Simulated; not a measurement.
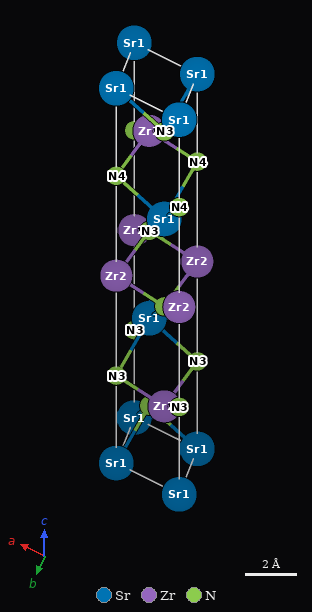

Reference structure: solid SrZrN$_{2}$ (a generated structure, set up in R-3m) at its r2SCAN-relaxed geometry. The picture is a ball-and-stick view of the conventional cell (3 times the calculation's cell), seen from a free direction. Lengths and directions refer to the drawn axes.

All numbers below come from DFT, PBE, plane waves, PAW. Set-up: plane-wave cutoff 420 eV; k-point mesh 8 × 8 × 8; occupations fermi dirac; smearing width 0.02 eV; no spin polarisation.

Change: The cell is strained by −0.8 % along c and +2.0 % across it (volume +3.2 %). The atoms and the free axis were relaxed with r2SCAN under that strain, and this is a single point on that geometry.

**What does the calculation give for the changed structure?**

The energy rises by 8.5 meV per atom. The pressure goes from 1.4 to −3.2 GPa. The principal stresses (compression positive) are 1.1 GPa along c and −5.4 GPa across it. The largest forces, 0.038 eV/Å, act on N3 and N4. The band gap: 0.29 eV before, 0.39 eV after. Near-neighbour distances before and after: N–Zr 2.280 → 2.305 Å, N–Sr 2.633 → 2.657 Å. The space group stays R-3m (No. 166).

The changed structure in the same view:

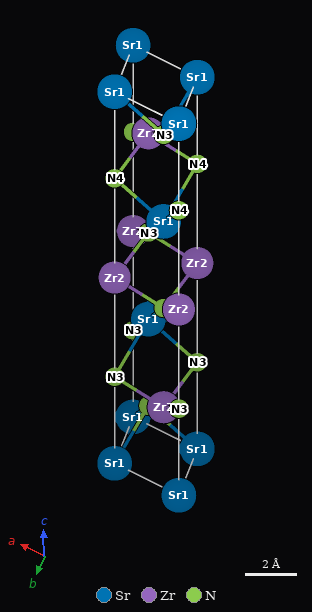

Cost: of two timed runs behind this (PBE single point; inputs of 4 atoms), the shorter took 6.9 s of wall time and the longer 14 s, on 2 threads (processor not recorded). Launch command: `dft run input.yaml --threads 2 --pin off --max-ram 2211MiB --backend cpu --events-out ev --progress --plain --runs-dir out`. The program was a development build.
